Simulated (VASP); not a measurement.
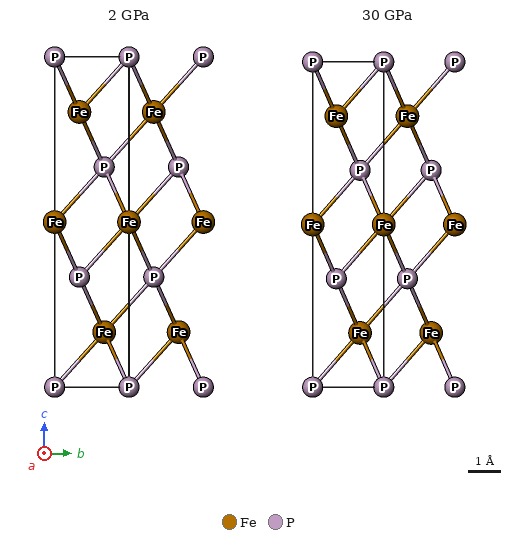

Solid FeP (a generated structure, set up in R-3m), relaxed (cell and atoms) at several target pressures. The picture shows the first and the last member. Style: ball-and-stick. Shown: the conventional cell (3 times the calculation's cell), repeated 1 × 2 × 1 with one cell outlined, along the a axis. Lengths and directions refer to the drawn axes.

Computed with VASP 6.6.1: PBE, VASP PAW PBE potentials, recommended. Set-up: plane-wave cutoff 600 eV; k-point mesh 9 × 9 × 9; occupations fermi-dirac; smearing width 0.05 eV; collinear spin.

```json
{"pressure (GPa)": "2", "volume (Å³/atom)": "10.809", "a (Å)": "2.690", "c (Å)": "10.348"}
{"pressure (GPa)": "5", "volume (Å³/atom)": "10.657", "a (Å)": "2.674", "c (Å)": "10.327"}
{"pressure (GPa)": "10", "volume (Å³/atom)": "?", "a (Å)": "?", "c (Å)": "?"}
{"pressure (GPa)": "20", "volume (Å³/atom)": "10.049", "a (Å)": "2.607", "c (Å)": "10.247"}
{"pressure (GPa)": "30", "volume (Å³/atom)": "9.736", "a (Å)": "2.573", "c (Å)": "10.192"}
```

**Estimate the missing row from the others, and compare with the calculation.**

A parabola through three neighbouring rows (2, 5, 20) gives, with Lagrange weights, (−0.9259)(10.809) + (1.7778)(10.657) + (0.1481)(10.049) = 10.426 Å³/atom. The calculation gives 10.430 Å³/atom (a = 2.648 Å, c = 10.304 Å). The estimate is 0.004 Å³/atom too low. From the first member to the last: Fe–Fe 2.690 → 2.573 Å, Fe–P 2.321 → 2.256 Å.

The whole series:

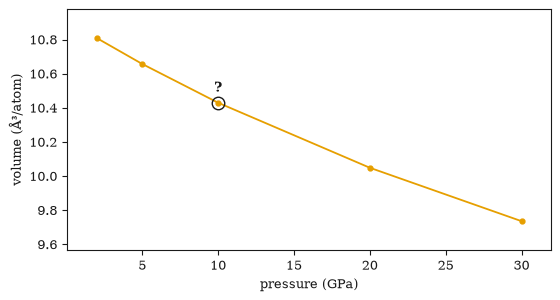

Time and hardware: 5 timed runs behind this (PBE cell relaxation; inputs of 2 atoms) took 8.4 to 13 min of wall time each (median 10 min), on one MPI rank of Intel Xeon Platinum 8175M (Skylake/Cascade Lake). Launch command: `mpirun -np 1 vasp_std > vasp.out`. The hosts were shared with other jobs.
